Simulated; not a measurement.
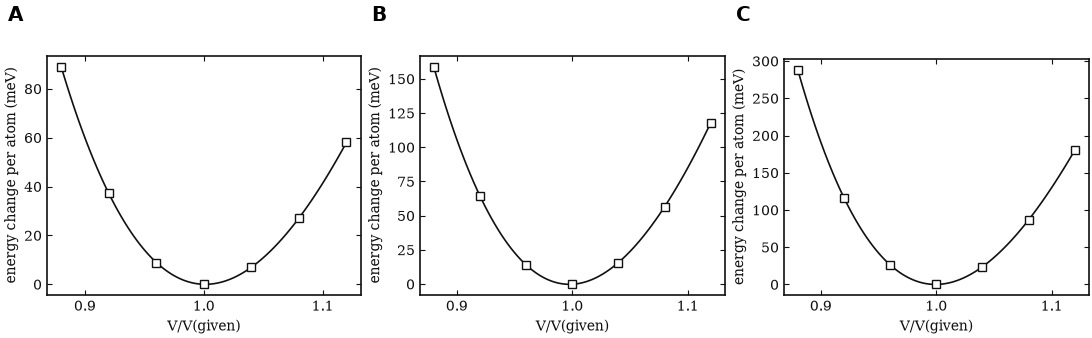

Each panel shows the energy change per atom against V/V(given) for one of these solids: Ir, P6_3/mmc (No. 194), 14.6 Å³/atom; Nb, Fm-3m (No. 225), 18.8 Å³/atom; Zr, Pm-3m (No. 221), 24.7 Å³/atom.

Calculation: plane-wave DFT, scalar-relativistic PAW made under PBE with cores redone for the functional, no dispersion; the given relaxed cell is scaled uniformly, energy at zero smearing counts from the unscaled cell, pressure at the given Fermi-Dirac smearing is positive in compression. Level: PBE, spin-polarised. The state reached is without moments.

> Which panel belongs to which solid?

A is Zr (energy change per atom from 0.00 meV to 89.02 meV, V0 24.7 Å³/atom, B0 64.1 GPa); B is Nb (energy change per atom from 0 meV to 159 meV, V0 18.75 Å³/atom, B0 161 GPa); C is Ir (energy change per atom from 0 meV to 288 meV, V0 14.56 Å³/atom, B0 343 GPa).

For Ir, limits of the calculation: search for a lower magnetic state is off.

For Nb, limits of the calculation: search for a lower magnetic state is off.

For Zr, limits of the calculation: search for a lower magnetic state is off.

Time and hardware: 21 timed runs behind this (PBE equation of state) needed 1 to 8.4 s of wall time each (median 4.4 s), on 2 threads of various AMD EPYC, Arm Neoverse and Intel Xeon processors. The hosts were shared with other jobs. The program was a development build.
